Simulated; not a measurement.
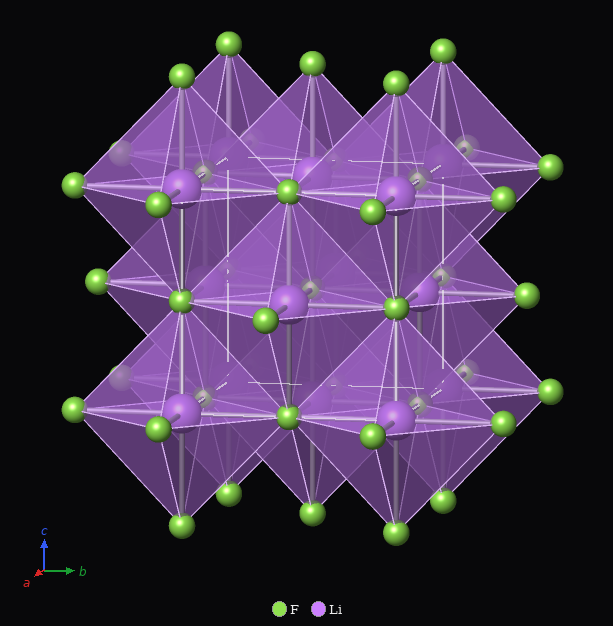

The image is a polyhedral drawing of a crystal, viewed slightly off an axis. The drawn cell (a repeat of the simulation cell) is outlined; an atom on or near a face, edge or corner is repeated at each equivalent position. A few atoms beyond the faces are included.

LiF, a = 3.910 Å, b = 3.910 Å, c = 4.047 Å, α = 90.00°, β = 90.00°, γ = 90.00°. Strictly the space group is I4/mmm (No. 139, within 0.01 Å). It is a distorted form of a face-centred cubic structure, space group Fm-3m (No. 225) within 0.25 Å: rock salt (NaCl type). It derives from a structure type filled with these elements by a generator (whether the compound takes this form wasn't checked). The cell was then strained or its atoms displaced on purpose. A calculation with the program used it as input.

This one geometry was computed with an electronic-structure code (DFT, plane waves, PAW) at three levels of theory: HSE06, r2SCAN and PBE. It was relaxed with r2SCAN and then strained.

Question: Which level gives the highest pressure at this volume, and what does that say about its equilibrium volume?

Answer: Highest: PBE (6.9 GPa), which points to the largest equilibrium volume. Lowest, with the smallest volume: r2SCAN (2.4 GPa). Levels within 0.5 GPa of each other can't be told apart.

Question: How does the band gap change with the level of theory?

Answer: PBE: a gap of 9.54 eV, direct; r2SCAN: a gap of 10.53 eV, direct; HSE06: a gap of 11.87 eV, direct.

Question: Collect the results in a table.

Answer:
| level | cutoff (eV) | k-mesh of the run's cell | gap (eV) | pressure (GPa) |
| --- | --- | --- | --- | --- |
| HSE06 | 420 | 8×8×8 | 11.87 | 3.6 |
| r2SCAN | 500 | 10×10×10 | 10.53 | 2.4 |
| PBE | 420 | 10×10×10 | 9.54 | 6.9 |

Gaps are taken on the k-mesh, the band path or extra points of each run.

Wall-clock times with 2 atoms in the input: PBE single point, 0.65 s on 2 threads; r2SCAN single point, 1.3 s on 2 threads; HSE06 single point, 38 s on one NVIDIA H100 GPU, with 2 threads. They ran on 2 threads of AMD EPYC 7R13 (Zen 3), plus one NVIDIA H100 GPU for one of the runs. Each time covers all that its run computed. The hosts were shared, and the program was a development build.
